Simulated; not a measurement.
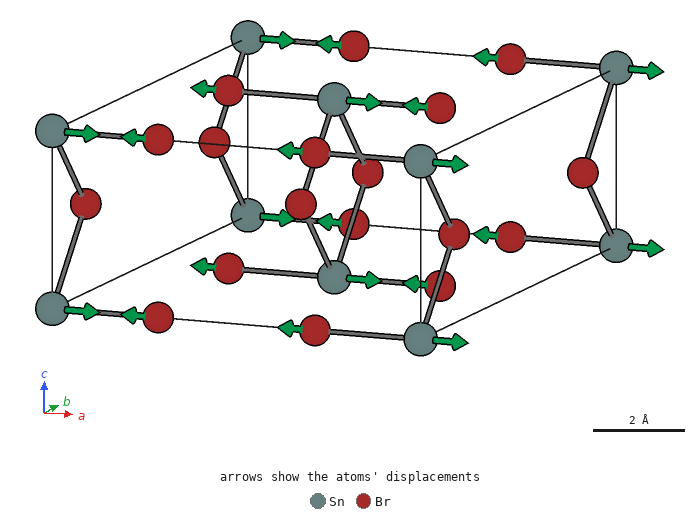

One vibrational mode of crystalline SnBr4 (a generated structure) at the zone centre. Displacements are drawn as green arrows; their common scale and sign are arbitrary. The picture is a ball-and-stick view of the conventional cell (2 times the calculation's cell), seen slightly off an axis. Lengths and directions refer to the drawn axes.

The calculation used DFT PBE, scalar-relativistic, plane waves, PAW. Settings: plane-wave cutoff 420 eV; k-point mesh 4 × 4 × 8; occupations fixed; no spin polarisation.

Frequencies are those without the non-analytic (LO–TO) term.

**Describe the mode and give its frequency.**

This is the B₃u mode at 7.73 THz, the highest optical level, infrared-active by symmetry. The Br (4j) atoms hardly move; the Sn sublattice moves against the Br (4g) sublattice, along a; of the bonds it mainly stretches Br–Sn, some lengthening while others shorten; the kinetic energy is shared as Sn 57 %, Br 43 %. Its infrared intensity is 2.1 (D/Å)²/amu.

Timing: the PBE phonon run behind this took 13 min on one thread of Arm Neoverse V1, with a peak memory of 1.8 GiB. Launch command: `dft run input.yaml --threads 1 --pin off --max-ram 2560MiB --backend cpu --events-out ev --progress --plain --runs-dir out`. The host was shared with other jobs. The program was a development build.
